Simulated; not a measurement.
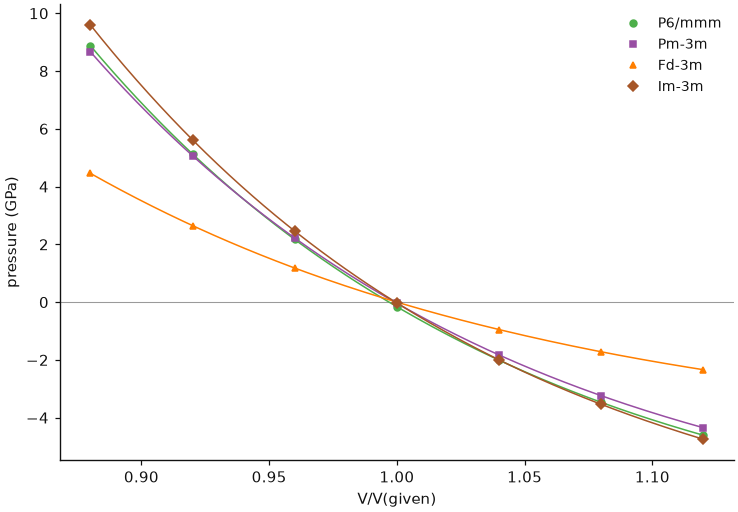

Caption: Pressure against V/V(given), with one curve for each structure, for Te.

Settings that differ: P6/mmm: k mesh 8×8×11; Pm-3m: k mesh 11×11×11; Fd-3m: k mesh 9×9×9; Im-3m: k mesh 13×13×13; V(given) differs: P6/mmm 29.06 Å³/atom, Pm-3m 32.83 Å³/atom, Fd-3m 46.40 Å³/atom, Im-3m 28.52 Å³/atom.

The fitted equilibrium volumes, smallest first, are Im-3m 28.47, P6/mmm 28.90, Pm-3m 32.77, Fd-3m 46.39 Å³/atom. The fitted bulk moduli, smallest first, are Fd-3m 26.6, Pm-3m 50.7, P6/mmm 53.2, Im-3m 56.0 GPa. For P6/mmm, the pressure falls from 8.88 GPa at V/V(given) 0.88 to −4.61 GPa at 1.12, and changes sign near 1.00. For Pm-3m, the pressure falls from 8.67 GPa at V/V(given) 0.88 to −4.35 GPa at 1.12, and changes sign near 1.00. For Fd-3m, the pressure falls from 4.46 GPa at V/V(given) 0.88 to −2.34 GPa at 1.12, and changes sign near 1.00.

Calculation: plane-wave DFT, scalar-relativistic PAW made under PBE with cores redone for the functional, no dispersion; the given relaxed cell is scaled uniformly, energy at zero smearing counts from the unscaled cell, pressure at the given Fermi-Dirac smearing is positive in compression. Level: PBE, no spin polarisation.

wave cutoff 420 eV; smearing width 0.1 eV.

One of the inputs:
```
crystal:
  lattice:
    - [0.0, 3.4435235117, 3.4435235117]
    - [3.4435235117, 0.0, 3.4435235117]
    - [3.4435235117, 3.4435235117, 0.0]
  atoms:
    - { symbol: Te, position: [0.125, 0.125, 0.125] }
    - { symbol: Te, position: [0.875, 0.875, 0.875] }
hamiltonian:
  xc: pbe
  pseudopotentials:
    kind: paw
    paw:
      Te: "pseudopotentials/Te.paw"
basis:
  ecutwfc: 420
  fft_grid_basis: typed
kpoints:
  mp_grid: { grid: [9, 9, 9], shift: [0, 0, 0] }
magnetization:
  spin_polarized: false
scf:
  occupations: { method: fermi_dirac, width: 0.1 }
  lower_state_search: "off"
output:
  stress: true
```

Launched with:
```bash
dft run input.yaml --threads 1 --pin off --max-ram 3584MiB --backend cpu --events-out ev --progress --plain --runs-dir out
```

Run times: 28 timed runs behind this (PBE equation of state) needed 1.9 to 18 s of wall time each (median 3.3 s), on one thread of Intel Xeon Platinum 8259CL (Skylake/Cascade Lake). The hosts were shared, and the program was a development build.
